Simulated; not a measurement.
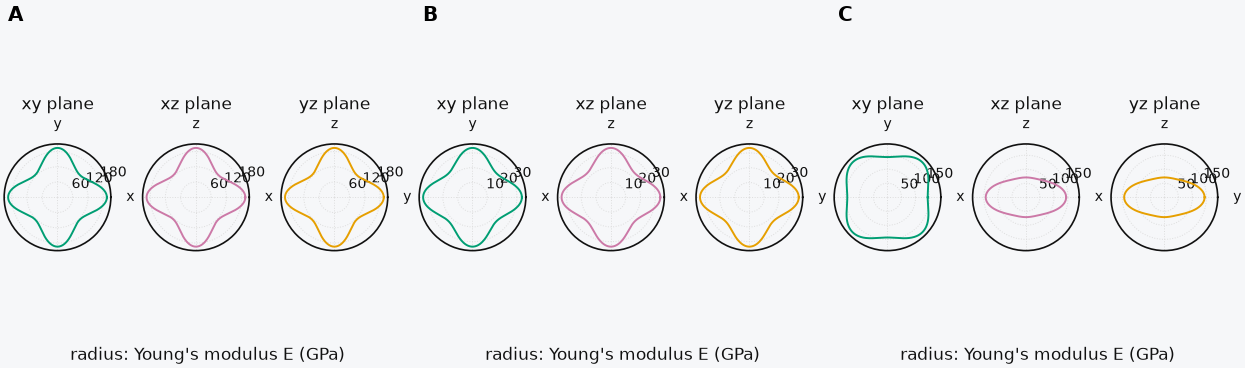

Each panel shows the Young's modulus as a function of direction in the xy, xz and yz planes for one of these solids: BaThO₃, Pm-3m (No. 221), 19.1 Å³/atom; RaBr₂, Fm-3m (No. 225), 41.2 Å³/atom; ThNCl, P4/nmm (No. 129), 19.5 Å³/atom.

How it was computed, with an electronic-structure code: plane-wave density functional theory, PAW datasets, Gaussian smearing 0.05 eV: elastic constants from the stress of strained cells with relaxed atoms, Voigt order in the Cartesian frame of the cell vectors, engineering shear strains. Level: r2SCAN, no spin polarisation.

Which panel belongs to which solid?

Answer. A is BaThO₃ (E along x, y, z: 194, 194, 194 GPa); B is RaBr₂ (E along x, y, z: 33.4, 33.4, 33.4 GPa); C is ThNCl (E along x, y, z: 143, 143, 70.8 GPa).

Timing: 3 timed runs behind this (r2SCAN elastic-constant; inputs of 3 to 6 atoms) needed 89 s to 2.6 min of wall time each, on 4 to 8 threads (processor not recorded). The program was a development build.
